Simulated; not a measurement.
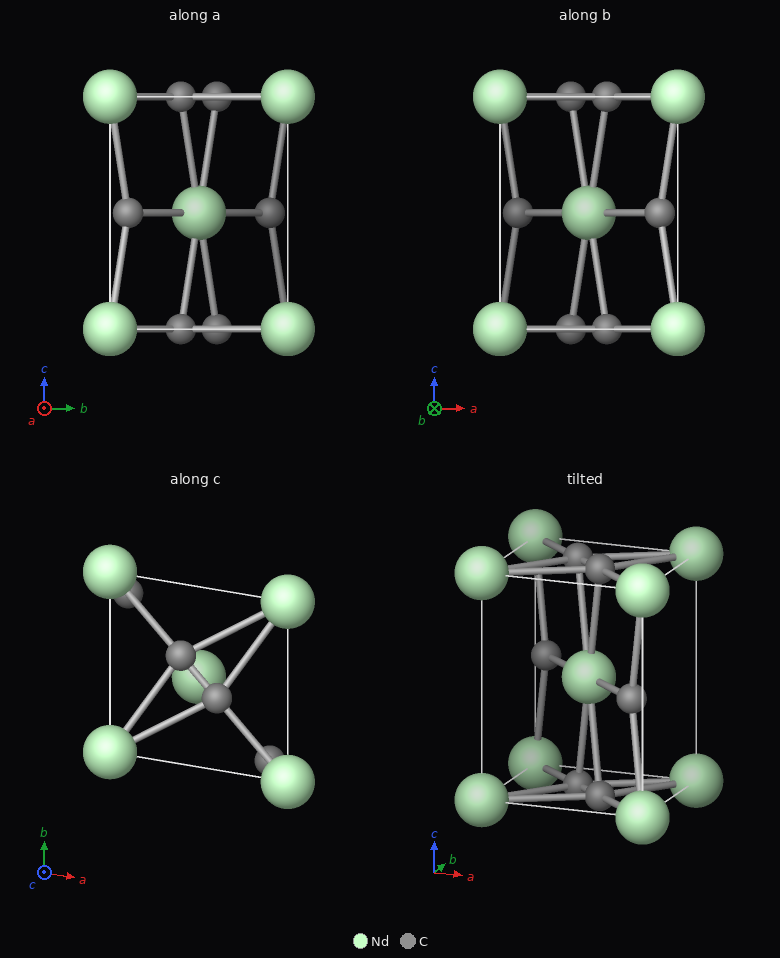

This ball-and-stick model is shown along the a axis, along the b axis, along the c axis and slightly off an axis. The wireframe shows the unit cell.

Lattice parameters: a = 4.1859 Å, b = 4.1859 Å, c = 5.3959 Å, α = 90.000°, β = 90.000°, γ = 99.518°.

Transcribe the picture into a CIF in P1 with every atom of the cell, with free fractional coordinates to two decimals.

Answer.
```cif
data_structure
_symmetry_space_group_name_H-M 'P 1'
_symmetry_Int_Tables_number 1
_cell_length_a 4.1859
_cell_length_b 4.1859
_cell_length_c 5.3959
_cell_angle_alpha 90.000
_cell_angle_beta 90.000
_cell_angle_gamma 99.518
_cell_volume 93.25
loop_
_atom_site_label
_atom_site_type_symbol
_atom_site_fract_x
_atom_site_fract_y
_atom_site_fract_z
_atom_site_occupancy
Nd1 Nd 0.00 0.00 0.00 1
C1 C 0.60 0.40 0.00 1
C2 C 0.40 0.60 0.00 1
Nd2 Nd 0.50 0.50 0.50 1
C3 C 0.10 0.90 0.50 1
C4 C 0.90 0.10 0.50 1
```

The structure was taken from a structure type known for this compound. Earlier steps of the study, as a rule a relaxation of our own, may have changed the cell and positions, so they can lie some per cent off the listed ones. It went into a calculation with the program.

Time and hardware: the PBE+U single point behind this (6 atoms in its input) took 25 s (wall time) on 4 threads of Arm Neoverse V2, with a peak memory of 1 GiB. Command: `dft run input.yaml --threads 4 --pin off --max-ram 9216MiB --backend cpu --events-out ev --progress --plain --runs-dir out`. The host was shared with other jobs. The program was a development build.
